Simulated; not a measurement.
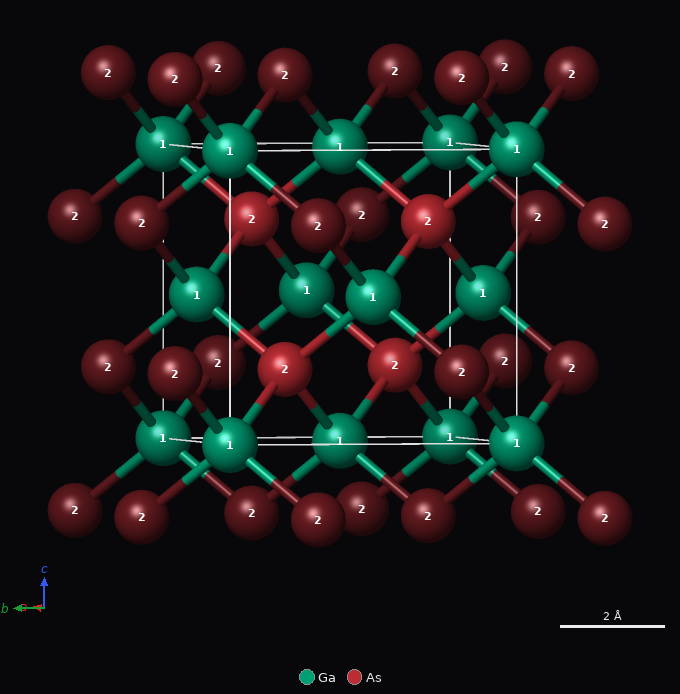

*The input geometry (ball-and-stick view of the cell 4 times as large as that of the calculation, set on its symmetry axes, seen at an oblique angle; neighbours outside the cell are drawn fainter; atoms are numbered from 1 in the order of the input).*

GaAs: band-structure calculation (part 1 of 2)

GaAs (F-43m, 2 atoms in the cell), computed with DFT, PBE0, plane waves, PAW, no spin polarisation.

The structure was built on a prototype by a generator. The geometry comes from this level: r2SCAN. Figures and captions count atoms from 1; the log counts them from 0 in places.

## Input
```yaml
crystal:
  lattice:
    - [0.0, 2.8330850794, 2.8330850794]
    - [2.8330850794, 0.0, 2.8330850794]
    - [2.8330850794, 2.8330850794, 0.0]
  atoms:
    - { symbol: Ga, position: [0.0, 0.0, 0.0] }
    - { symbol: As, position: [0.25, 0.25, 0.25] }
kpoints:
  mp_grid: { grid: [6, 6, 6] }
  band_path:
    path:
      - [0.0, 0.0, 0.0]
      - [-0.5, -0.5, 0.0]
      - [-0.375, -0.375, 0.25]
      - [-0.375, 0.0, 0.375]
      - [0.0, 0.0, 0.5]
      - [-0.5, -0.25, 0.25]
    npoints: 1
hamiltonian:
  xc: pbe0
scf:
  occupations: { method: fixed }
  n_extra_bands: 4
output:
  forces: true
  stress: true
  eigenvalues: true
  write_density: true
  write_potential: true
  elf: true
  volumetric_format: npy
```

Launch command:
```bash
dft run input.yaml --threads 4 --pin off --max-ram 7372MiB --backend cpu --events-out ev --progress --plain --runs-dir out
```

## Output
```
Warning: output.stress: scf.convergence.dr2_threshold = 1e-7 eV (the SCF's general default) is looser than the 2e-10 eV advised for a printed stress (1e-10 eV for each atom of the cell: 2). What an SCF threshold leaves in a stress goes as its square root, and in the free energy as the threshold itself, and one threshold admits the most on a small cell: of the crystals measured, under no hybrid functional and no lock of the moments, on runs that ended without the residual-converged pass, on stresses that held no estimate of that error, the worst erred by over 100 MPa in a component at 1e-7 eV an atom and by under 5 at 1e-10. Set scf.convergence.dr2_threshold to 2e-10 eV or tighter. The threshold is an SCF's pass mark: one that does not reach it within its budget of iterations ends unconverged, or closes short of it on a stop that the run arms, and scf.convergence.dr2_threshold's page says what that costs each kind of run
Warning: output.stress: scf.exx.energy_threshold = 1e-6 eV is looser than the 2e-8 eV advised for a stress under a hybrid functional (1e-8 eV for each atom of the cell: 2). Every SCF of the exchange loop can meet its threshold on dr2 while the loop round them stops early: no threshold on dr2 bounds what that leaves in the stress. Set scf.exx.energy_threshold to 2e-8 eV or tighter. The threshold is the loop's pass mark: a loop that does not reach it within its budget of cycles ends unconverged, and scf.exx.energy_threshold's page has the law
scf.n_extra_bands = 4 over 14 filled bands (N_el = 28.0): the run solves 18 bands
Engine: dft, aarch64-unknown-linux-gnu
Pseudopotentials: kind: paw
Pseudopotential: Ga, paw, valence charge 13, recommended cutoff 420 eV (normal), Ga.paw
Pseudopotential: As, paw, valence charge 15, recommended cutoff 420 eV (normal), As.paw
Functional definition: PBE0
  parameter a = 0.25
  parameter kappa = 0.804
  parameter beta = 0.06672455060314922
  exchange = (1 - a)*pbe_x(kappa = kappa, mu = beta*pi^2/3) + a*exact_x
  correlation = pbe_c(beta = beta)
davidson cushion auto → on  (no smearing: the cushion is to keep the highest requested band from converging to the state above it; pin scf.eigensolver.cushion to override)
Crystal: 2 atoms, lattice volume = 45.479 Å³
Basis set: ecut = 420 eV, 893 PW (Γ), exchange–correlation on 54×54×54 points (8 copies of the dense FFT grid, shifted against one another)
Bands: 18, of which v1, the nominal top of the filled ones, is band 14 counted from 1 (13 counted from 0)
Symmetry: 24 space group operations
Space group: F-43m (ITA 216), of the structure as read, at distance tolerance 3.6e-5 Å
k-points: 16 of 216 (time reversal used)
Non-local potential: Ga, projectors of the file, l = 0: 2, l = 1: 2, l = 2: 3, l = 3: 1
Non-local potential: As, projectors of the file, l = 0: 2, l = 1: 2, l = 2: 3, l = 3: 1
PAW form: soft (Blöchl's): semilocal exchange-correlation on the pseudo side does not see the compensation charge
PAW frozen core: Ga, regenerated for the run's functional, and the local potential with it (the file was generated under x = pbe(κ = 0.804, μ = 0.2195149727645171), c = pbe(β = 0.06672455060314922))
PAW frozen core: As, regenerated for the run's functional, and the local potential with it (the file was generated under x = pbe(κ = 0.804, μ = 0.2195149727645171), c = pbe(β = 0.06672455060314922))
PAW one-centre angular grid: Ga, 590 points (default); XC on 64 Gauss nodes
PAW one-centre angular grid: As, 590 points (default); XC on 64 Gauss nodes
Initial density: superposition of atomic densities (neutral atoms: chi_scale 0, normalization atom), corrected by the library's trained network
Initial wavefunctions: pseudopotential atomic-orbital guess
Functional: x = pbe(κ = 0.804, μ = 0.2195149727645171), c = pbe(β = 0.06672455060314922), warm-up for x = 0.75 pbe(κ = 0.804, μ = 0.2195149727645171) + 0.25 exact, c = pbe(β = 0.06672455060314922)
SCF iter   1: F=—  HF=-8639.820797 eV  |F-HF|=—  |Δ(HF+E_count)|=         —  Δρ=1.43e-3  dr2=1.79e-3  ethr=1.77e-3  ⟨swp⟩=5.9  Hψ=1167  notcnv=0
preconditioner: auto → none  [insulator: Δε(μ)=0.461 eV  Ē_g=15.460 eV  n_scr=14 (ndim 8)  ℏωp=23.4 eV  f_vac=0.091]
iter 2 solved again at ethr=5.04e-7 eV; its pass at ethr=6.39e-6 eV (dr2=1.41e-4 eV) is discarded
SCF iter   2: F=—  HF=-8639.820545 eV  |F-HF|=—  |Δ(HF+E_count)|=   2.52e-4  Δρ=4.34e-4  dr2=1.42e-4  ethr=5.04e-7  ⟨swp⟩=2.5  Hψ=1611  notcnv=0
SCF iter   3: F=—  HF=-8639.820543 eV  |F-HF|=—  |Δ(HF+E_count)|=   1.99e-6  Δρ=2.21e-4  dr2=2.68e-5  ethr=5.04e-7  ⟨swp⟩=3.0  Hψ=880  notcnv=0
SCF iter   4: F=-8639.820564 eV  HF=-8639.820564 eV  |F-HF|=5.92e-7  |Δ(HF+E_count)|=   2.02e-5  Δρ=9.52e-5  dr2=4.97e-6  ethr=9.57e-8  ⟨swp⟩=3.0  Hψ=832  notcnv=0
SCF 1 stopped early in 4 iterations: F = -8639.820564 eV  dr2 = 4.97e-6
  greatest PAW one-centre occupation: 0.999 electrons in one spin orbital (limit 2), on the As atom at site 1 (counted from 0), in its partial waves of l = 2
Initial density: handed on by an earlier stage of this run
Initial wavefunctions: those handed on with the density
Functional: x = 0.75 pbe(κ = 0.804, μ = 0.2195149727645171) + 0.25 exact, c = pbe(β = 0.06672455060314922)
Frozen-core exchange: fock
SCF iter   1: F=—  HF=-8641.588273 eV  |F-HF|=—  |Δ(HF+E_count)|=         —  Δρ=1.22e-2  dr2=2.56e-2  ethr=1.78e-7  ⟨swp⟩=7.2  Hψ=1598  notcnv=0
preconditioner: auto → none  [insulator: Δε(μ)=1.811 eV  Ē_g=18.916 eV  n_scr=14 (ndim 8)  ℏωp=23.4 eV  f_vac=0.081]
SCF iter   2: F=—  HF=-8641.572047 eV  |F-HF|=—  |Δ(HF+E_count)|=   1.62e-2  Δρ=2.88e-3  dr2=2.88e-3  ethr=1.78e-7  ⟨swp⟩=5.0  Hψ=1268  notcnv=0
SCF iter   3: F=—  HF=-8641.583994 eV  |F-HF|=—  |Δ(HF+E_count)|=   1.19e-2  Δρ=3.26e-3  dr2=1.64e-3  ethr=1.78e-7  ⟨swp⟩=4.2  Hψ=1220  notcnv=0
SCF iter   4: F=—  HF=-8641.583815 eV  |F-HF|=—  |Δ(HF+E_count)|=   1.79e-4  Δρ=1.12e-3  dr2=2.17e-4  ethr=1.78e-7  ⟨swp⟩=4.0  Hψ=1042  notcnv=0
SCF iter   5: F=—  HF=-8641.584156 eV  |F-HF|=—  |Δ(HF+E_count)|=   3.41e-4  Δρ=2.93e-4  dr2=2.64e-5  ethr=1.78e-7  ⟨swp⟩=4.1  Hψ=924  notcnv=0
SCF iter   6: F=-8641.584147 eV  HF=-8641.584147 eV  |F-HF|=2.46e-7  |Δ(HF+E_count)|=   8.63e-6  Δρ=1.99e-5  dr2=1.44e-6  ethr=6.85e-8  ⟨swp⟩=3.0  Hψ=817  notcnv=0
SCF 2 stopped early in 6 iterations: F = -8641.584147 eV  dr2 = 1.44e-6
hybrid outer 1: dexx = +1.455e-2 eV, tail = 7.92e-5 eV
Frozen-core exchange: fock
SCF iter   1: F=—  HF=-8641.584314 eV  |F-HF|=—  |Δ(HF+E_count)|=         —  Δρ=7.00e-5  dr2=1.58e-6  ethr=1.41e-6  ⟨swp⟩=2.9  Hψ=669  notcnv=0
preconditioner: auto → none  [insulator: Δε(μ)=1.951 eV  Ē_g=18.764 eV  n_scr=14 (ndim 8)  ℏωp=23.4 eV  f_vac=0.079]
SCF iter   2: F=—  HF=-8641.584317 eV  |F-HF|=—  |Δ(HF+E_count)|=   2.58e-6  Δρ=4.30e-5  dr2=7.09e-7  ethr=4.60e-9  ⟨swp⟩=4.1  Hψ=1169  notcnv=0
SCF iter   3: F=—  HF=-8641.584317 eV  |F-HF|=—  |Δ(HF+E_count)|=   1.62e-7  Δρ=1.82e-5  dr2=1.06e-7  ethr=2.16e-9  ⟨swp⟩=2.8  Hψ=665  notcnv=0
SCF iter   4: F=—  HF=-8641.584317 eV  |F-HF|=—  |Δ(HF+E_count)|=   8.94e-8  Δρ=5.06e-6  dr2=7.06e-9  ethr=3.44e-10  ⟨swp⟩=3.2  Hψ=819  notcnv=0  defer=1
SCF iter   5: F=-8641.584317 eV  HF=-8641.584317 eV  |F-HF|=2.07e-10  |Δ(HF+E_count)|=   6.06e-9  Δρ=9.48e-7  dr2=4.99e-10  ethr=2.45e-11  ⟨swp⟩=3.9  Hψ=964  notcnv=0
SCF 3 converged in 5 iterations: F = -8641.584317 eV  dr2 = 4.99e-10
  Residual-converged pass: ⟨swp⟩=2.0  Hψ=516  notcnv=0  max |occ|·‖R‖ = 2.3e-6 eV (tolerance 2.4e-6 eV)  dr2=4.96e-10  dr2_onsite=1.12e-10  max |Δocc| = 0.0e0
```

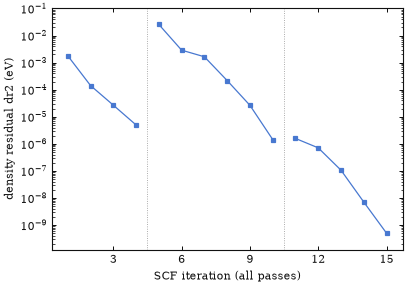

*Convergence of the self-consistent field: density residual dr2 against the SCF iteration. The run starts with a semilocal functional; after that each stretch between dotted lines is one SCF of the hybrid functional between two exact rebuilds of the exchange operator by the outer loop. Early passes are stopped at a loose threshold.*

The passes take 4, 6 and 5 iterations.

```
hybrid outer 2: dexx = +1.962e-6 eV, tail = 5.22e-8 eV, Δε = 3.84e-3 eV (about 1.51e-4 eV left of the loop's levels)
NSCF: frozen V_eff on 6 k-points
hybrid SCF converged: 2 outer / 11 inner (+4 warm-up), last move |dexx| = 1.96e-6 eV, tail = 5.22e-8 eV
Stability not checked: this state was not tested for a lower state beside it, because the functional holds exact exchange (a hybrid, or Hartree-Fock), whose exchange loop this test does not read (fock_operator; see scf.lower_state_search)
Free energy (F): -8641.584317 eV
Frozen-core exchange: fock
Harris-Foulkes:  -8641.584317 eV  (|F-HF|=2.07e-10)
Internal energy: -8641.584317 eV  (E = F + TS)
E sigma→0 (E₀):  -8641.584317 eV
Fermi energy:    7.370495 eV
--- Per-component energies (eV) ---
  E_band       = -401.031106
  E_kinetic    = 217.604175
  E_local      = -3929.628006  (includes V_loc(G=0)·N_el)
  E_nonlocal   = -243.991773
  E_hartree    = 1983.274053
  E_xc         = -113.781770
  E_vxc        = -105.488781  (∫ρ·V_xc dr)
  E_exx        = -120.950820  (= α·E_x^exact, valence–valence)
  E_paw        = -3740.594544  (= ΣΔE_a)
  E_vpaw       = -64.173749  (= ΣTr[D̂ρ^β])
  E_aug_tail   = -0.000131  (compensation charges beyond the density's cutoff)
  E_ewald      = -2692.788402
  E_core_change = -0.727099  (= ΣΔE_core)
  E_smearing   = -0.000000  (= −TS)
  E_closure    = 0.000000  (closes the sum)
  Σ components = -8641.584317   (vs F -8641.584317, Δ=0.00e0)
--- Forces (eV/Å), atoms counted from 1 ---
  atom   1  Ga     0.00000000    -0.00000000     0.00000000
  atom   2  As    -0.00000000    -0.00000000    -0.00000000
  max |Σ_I F_I| component: 1.66e-16 eV/Å
--- Stress (GPa, compression-positive) ---
        0.410900      -0.000000       0.000000
        0.000000       0.410900       0.000000
        0.000000       0.000000       0.410900
  P = ⅓ Tr σ = 0.4109 GPa (4.109 kbar)
--- Band table (eV; the first three rows and the last of 16) ---
  k-point 0: bands = ["-31.2547", "-31.2547", "-31.2547", "-31.2436", "-31.2436", "-10.1446", "-10.1446", "-10.1446", "-10.0650", "-10.0650", "-6.6516", "7.3705", "7.3705", "7.3705", "9.3232", "12.5679", "12.5679", "12.5679"]
  k-point 1: bands = ["-31.2546", "-31.2545", "-31.2545", "-31.2436", "-31.2436", "-10.1579", "-10.1394", "-10.1394", "-10.0654", "-10.0654", "-6.3098", "4.5281", "6.9644", "6.9644", "10.4131", "13.1565", "13.1565", "13.5634"]
  k-point 2: bands = ["-31.2544", "-31.2541", "-31.2541", "-31.2435", "-31.2435", "-10.1832", "-10.1303", "-10.1303", "-10.0645", "-10.0645", "-5.4152", "1.4920", "6.3600", "6.3600", "9.9627", "13.5880", "13.5880", "16.2994"]
  k-point 15: bands = ["-31.2548", "-31.2536", "-31.2531", "-31.2437", "-31.2430", "-10.2159", "-10.1126", "-10.1038", "-10.0788", "-10.0598", "-3.8800", "0.0601", "3.6943", "3.8739", "12.0133", "12.3013", "16.1927", "16.4891"]
```

Run time: the PBE0 single point behind this (2 atoms in its input) took 35 s of wall time on 4 threads of Arm Neoverse V1, with a peak memory of 1.5 GiB. The host was shared with other jobs. The program was a development build.
